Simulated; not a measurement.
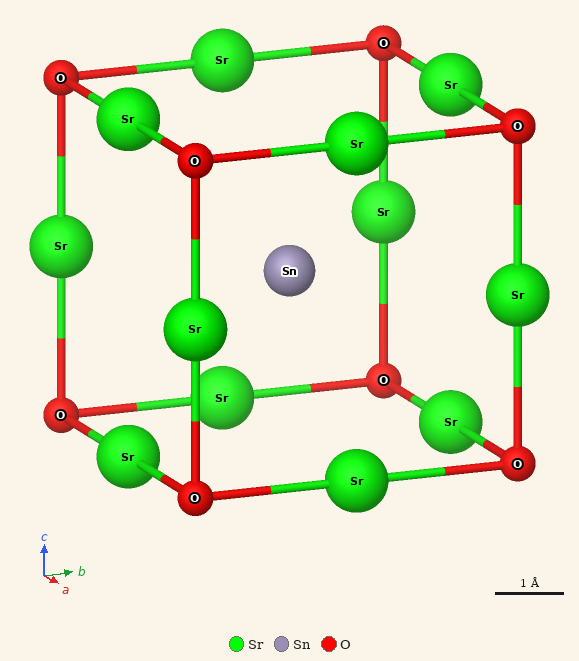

Phonons of a crystal of Sr$_{3}$SnO (a generated structure), at the zone centre. Style: ball-and-stick. Shown: the cell of the calculation, slightly off an axis.

The calculation used DFT PBE, scalar-relativistic, plane waves, PAW. (plane-wave cutoff 420 eV; k-point mesh 8 × 8 × 8; occupations fermi dirac; smearing width 0.15 eV; no spin polarisation)

The frequencies depend somewhat on the k-mesh and the smearing.

List the optical modes.

The calculation's cell holds 5 atoms, so there are 12 optical modes, in 4 levels. The optical modes span 3T₁u + T₂u. No level is unstable.

| level | symmetry | frequency (cm⁻¹) | activity |
| --- | --- | --- | --- |
| 1 | T₁u | 84 | infrared-active |
| 2 | T₂u | 85 | silent |
| 3 | T₁u | 154 | infrared-active |
| 4 | T₁u | 232 | infrared-active |

In this calculation the crystal has no gap, so free carriers would screen its infrared response.

The displacement patterns (one member of each degenerate set):

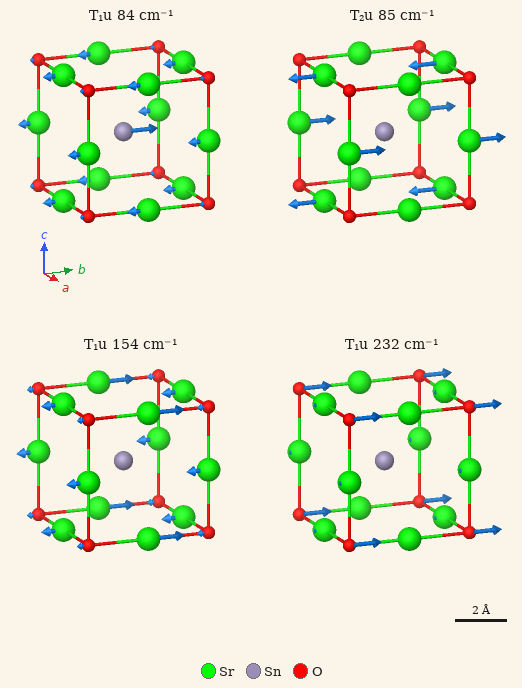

Run time: the PBE phonon run behind this took 2.3 min of wall time on one thread of Intel Xeon 6975P-C (Granite Rapids), with a peak memory of 1.7 GiB. The command was `dft run input.yaml --threads 1 --pin off --max-ram 2560MiB --backend cpu --events-out ev --progress --plain --runs-dir out`. The host was shared, and the program was a development build.
